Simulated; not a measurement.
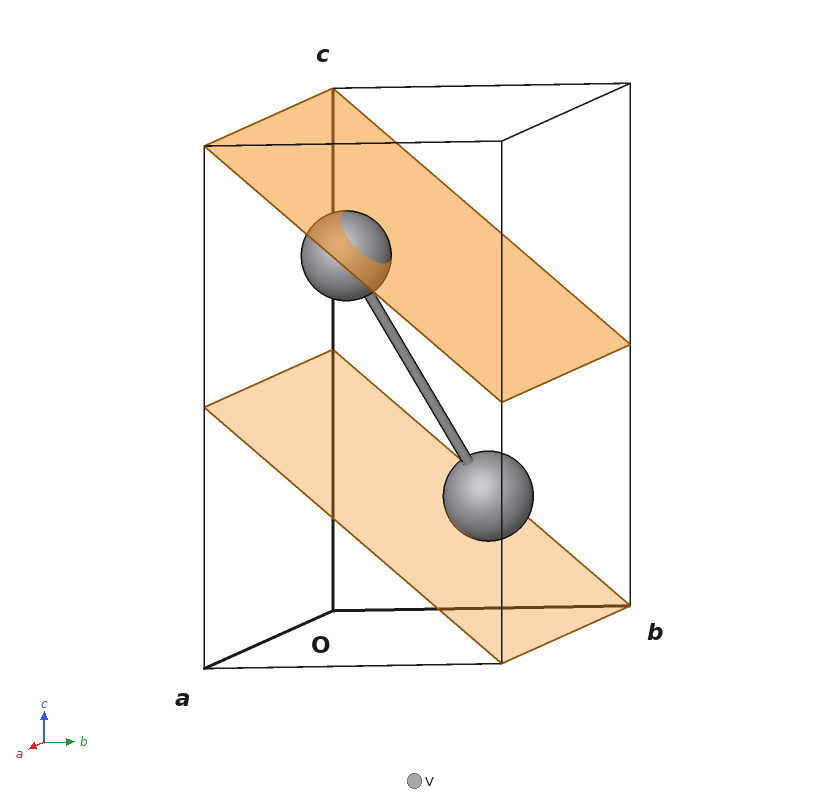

Crystal: V, the geometry relaxed with DFT, PBE, plane waves (420 eV) with PAW, scalar-relativistic; the starting structure was generated, so it need not be a known form of this composition. Every member of one family of equally spaced planes, hx + ky + lz = a whole number, that cuts the unit cell is shaded (one member passes through the origin O, touching the cell only at an edge or corner). All values are computed from the atomic coordinates in the standard setting (tolerance 0.002 Å).

a = 2.614 Å, b = 2.614 Å, c = 4.686 Å, α = 90.00°, β = 90.00°, γ = 120.00°.

> Index the planes.

(0 1 2), in four indices (0 1 −1 2); the opposite sign names the same planes. The member next to the origin meets the axes a never, b at 1, c at 1/2.

> What is the spacing?

d = 1.628 Å.

> Which atoms of the cell lie in these planes (within 0.03 Å)?

No atom.

Time and hardware: the PBE relaxation behind this (2 atoms in its input) took 26 s (wall time) on one thread (processor not recorded). The program was a development build.
